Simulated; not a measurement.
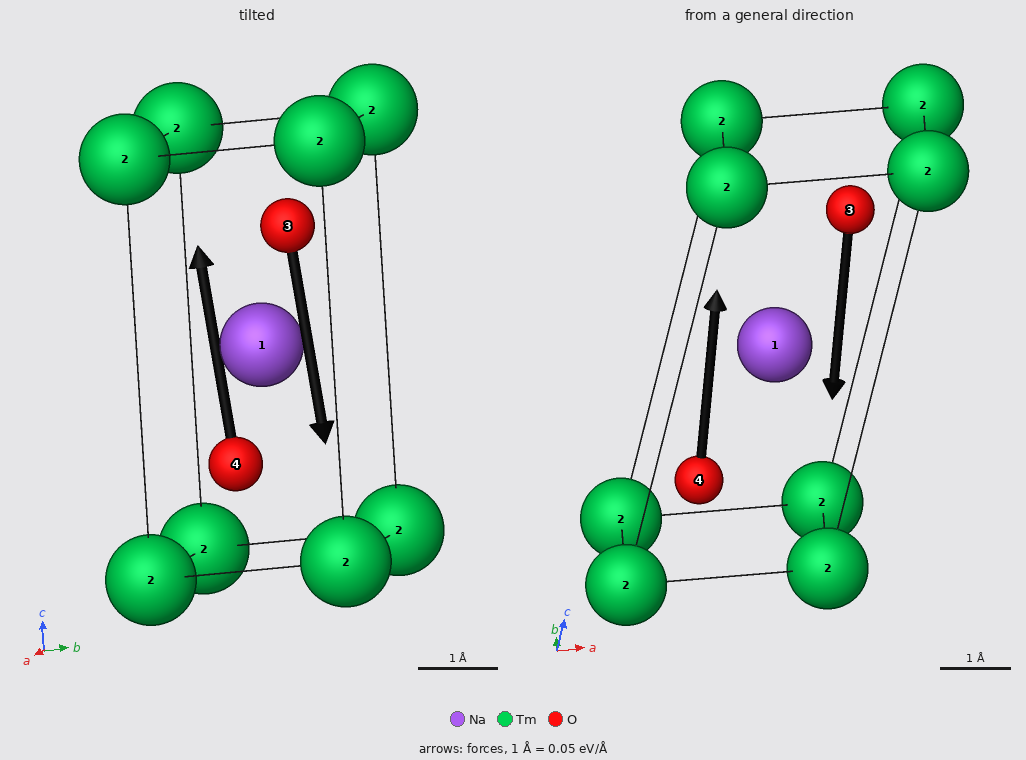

The structure above is drawn in spheres-only style and viewed slightly off an axis and from a general direction. The parallelepiped is the cell (the run's own, in a reduced setting). The arrows are the computed forces on the atoms.

System: NaTmO₂. The calculation used an electronic-structure code, DFT PBE, scalar-relativistic, plane waves, PAW, with 420 eV cutoff, k-points about 0.18 Å⁻¹ apart, Gaussian smearing of 0.05 eV, no spin polarisation (a spin-restricted run, not always the ground state).

Are the atoms in equilibrium?

No. The atoms still feel forces of up to about 0.13 eV/Å, above a usual threshold of 0.01 to 0.03 eV/Å.

Which atom has the biggest force on it?

O3 and O4, about 0.13 eV/Å.

The structure was taken from a structure type filled with these elements by a generator (whether the compound takes this form wasn't checked). Earlier steps of the study, as a rule a relaxation of our own, may have changed the cell and positions, so they can lie some per cent off the listed ones. The program was used for an electronic-structure calculation on it.

Time and hardware: the PBE single point behind this (4 atoms in its input) needed 12 s (wall time) on 2 threads of Arm Neoverse V2, with a peak memory of 0.49 GiB. The host was shared, so the time is rough. The program was a development build.
